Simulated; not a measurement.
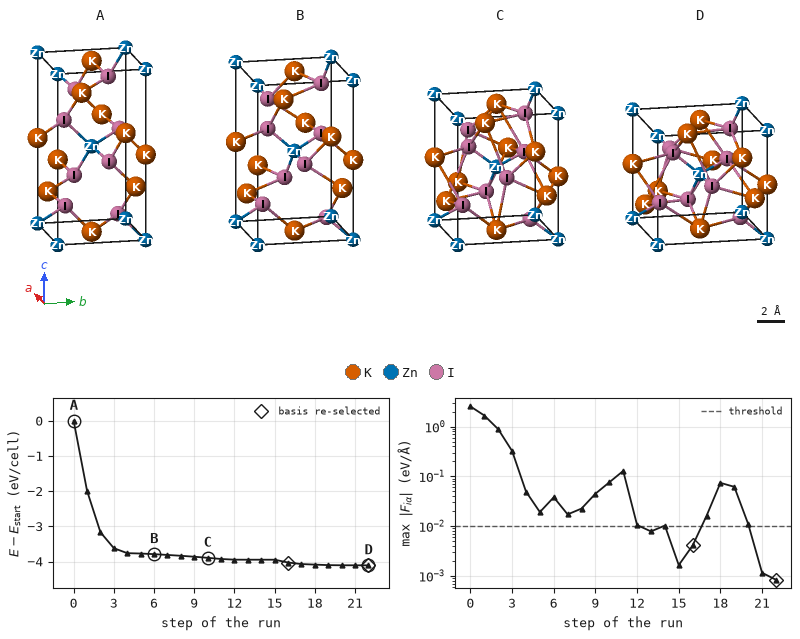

Frames of a relaxation of crystalline K2ZnI4 (built on the Al2ZnS4-82 type type), marked on the history of the run. The picture is a ball-and-stick view of the conventional cell (2 times the calculation's cell), seen from a free direction. Lengths and directions refer to the drawn axes.

The calculation used DFT, PBEsol, plane waves, PAW. (plane-wave cutoff 420 eV; k-point mesh 4 × 4 × 4; occupations fermi dirac; smearing width 0.03 eV; no spin polarisation; cell and atoms relaxed; force threshold 0.01 eV/Å; at most 120 steps)

Q: What happens along the run?

A: The largest moves relative to the cell, 0.98 Å, are those of I atoms. K and Zn stay in place. The drawn cell changes as follows: a = b 6.699 → 8.338 Å (+24.5 %), c 13.076 → 8.315 Å (−36.4 %); the volume changes by −1.5 %. Some distances before and after: I–K 5.425 → 3.508 Å, I–K 2.857 → 3.999 Å, I–K 5.495 → 4.449 Å, I–K 2.846 → 3.414 Å. New near contacts form, among them: I–K (5.43 → 3.51 Å). Among the angles between lasting bonds that change: I–K–I 112.5° → 157.7°, K–I–K 110.3° → 77.4°, I–K–I 107.6° → 138.4°. The space group stays I-4 (No. 82). Over 20 accepted moves (22 points after the start) the energy falls by 4.109 eV per cell of the calculation. Largest force component: 2.5 eV/Å at the start, 0.00083 eV/Å at the end. The pressure goes from 4.42 to 0.00 GPa. The SCF was repeated twice at an unchanged geometry on a basis and grid sized afresh for the cell, which shifted the energy by 79.9 meV per cell of the calculation at most. The run took 110 s on 4 threads of Arm Neoverse V2, on a shared host, peak memory 0.81 GiB. Energy changes below include the shifts from bases selected anew. From step 0 to 6: I atoms move most (0.71 Å), volume +9.7 %, energy −3.790 eV per cell of the calculation. From step 6 to 10: I atoms move most (0.15 Å), volume −12.3 %, energy −0.104 eV per cell of the calculation. From step 10 to 22: I atoms move most (0.37 Å), volume +2.4 %, energy −0.214 eV per cell of the calculation.

```
step  E − E(0), meV/atom  largest force component, eV/Å  pressure, GPa  volume, Å³/atom                      note
   0                0.00                         2.5495           4.42           41.909                          
   1             -284.56                         1.6741           2.04           43.521                          
   2             -452.77                         0.8887           1.58           44.135                          
   3             -517.22                         0.3239           1.45           46.330                          
   4             -537.46                         0.0495          -0.12           47.686                          
   5             -538.91                         0.0191          -0.08           47.266                          
   6             -541.48                         0.0380          -0.04           45.960                          
   7             -544.67                         0.0172          -0.01           44.532                          
   8             -548.05                         0.0225           0.05           43.102                          
   9             -551.93                         0.0448           0.13           41.745                          
  10             -556.38                         0.0759           0.24           40.306                          
  11             -561.08                         0.1286           0.39           39.040                          
  12             -563.89                         0.0105          -0.13           39.278                          
  13             -564.03                         0.0078           0.08           38.924                          
  14             -564.00                         0.0102          -0.03           39.219                          
  15             -564.06                         0.0016           0.00           39.071                          
  16             -575.47                         0.0041           0.54           39.071  same geometry, new basis
  17             -581.68                         0.0160           0.35           39.761                          
  18             -583.95                         0.0740           0.46           40.159                          
  19             -586.03                         0.0616          -0.23           41.702                          
  20             -586.69                         0.0110           0.03           41.234                          
  21             -586.70                         0.0012           0.00           41.292                          
  22             -586.96                         0.0008           0.00           41.292  same geometry, new basis
```
